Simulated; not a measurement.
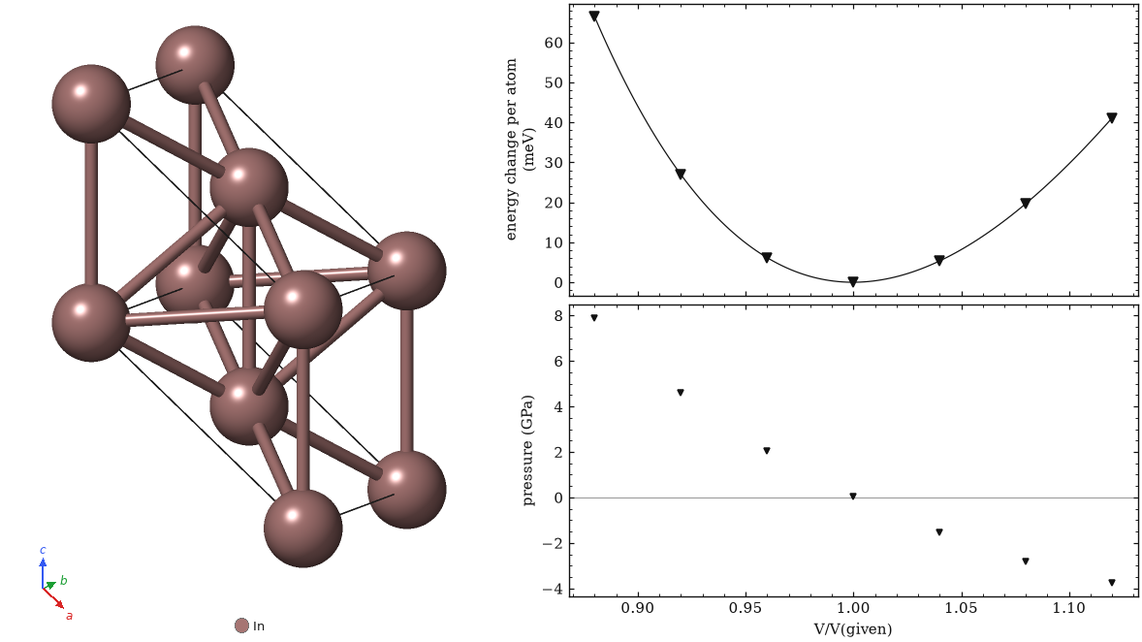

Figure. Energy change per atom and pressure against V/V(given) for In, space group C2/m (No. 12). The conventional cell is drawn beside the plot.

V(given) is 25.58 Å³/atom.

A third-order Birch–Murnaghan fit gives V0 = 25.58 Å³/atom, B0 = 44.8 GPa and B′ = 5.0. The energy change per atom is 66.37 meV at V/V(given) 0.88 and 41.11 meV at 1.12; the lowest computed point is at V/V(given) 1.00 (0.00 meV). The pressure falls from 7.90 GPa at V/V(given) 0.88 to −3.77 GPa at 1.12, and changes sign near 1.00.

Calculation: plane-wave DFT, scalar-relativistic PAW made under PBE with cores redone for the functional, no dispersion; the given relaxed cell is scaled uniformly, energy at zero smearing counts from the unscaled cell, pressure at the given Fermi-Dirac smearing is positive in compression. Level: PBEsol, no spin polarisation.

| setting | value |
| --- | --- |
| wave cutoff | 420 eV |
| smearing width | 0.1 eV |
| k mesh | 19×19×23 |

Cell as given: a = 3.389 Å, b = 3.389 Å, c = 3.291 Å, α = 122.42°, β = 122.42°, γ = 86.28°; 1 atom.

Time and hardware: 7 timed runs behind this (PBEsol equation of state) took 39 to 50 s of wall time each (median 46 s), on one thread (processor not recorded). The program was a development build.
